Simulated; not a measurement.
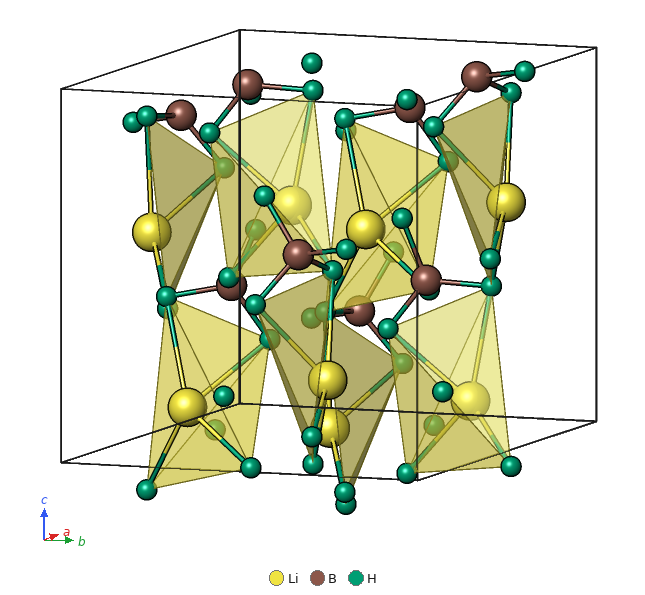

We look at a polyhedral model of the crystal from a general direction. Atoms at the boundary of the conventional unit cell (the box) are drawn once for each face, edge or corner they touch. Some atoms of the next cells are drawn as well.

LiBH4, space group Aea2 (No. 41), a = 8.87 Å, b = 6.86 Å, c = 6.76 Å, α = 90.00°, β = 90.00°, γ = 90.00°.

Setup: DFT PBE, scalar-relativistic, plane waves, PAW; 420 eV cutoff, k-points about 0.23 Å⁻¹ apart, Gaussian smearing of 0.02 eV, no spin polarisation.

Question: Predict the gap.

Answer: An insulator at this level, with a gap of 6.20 eV on the k-mesh (the true edges may lie between mesh points, so the gap can be somewhat smaller).

The structure comes from a structure type filled with these elements by a generator (whether the compound takes this form wasn't checked). The structure drawn was relaxed with the program, DFT PBE, scalar-relativistic, plane waves, PAW.

Cost: the PBE cell relaxation behind this (24 atoms in its input) needed 17 min (wall time) on one thread of Arm Neoverse V1, with a peak memory of 0.68 GiB. The host was shared with other jobs. The program was a development build.
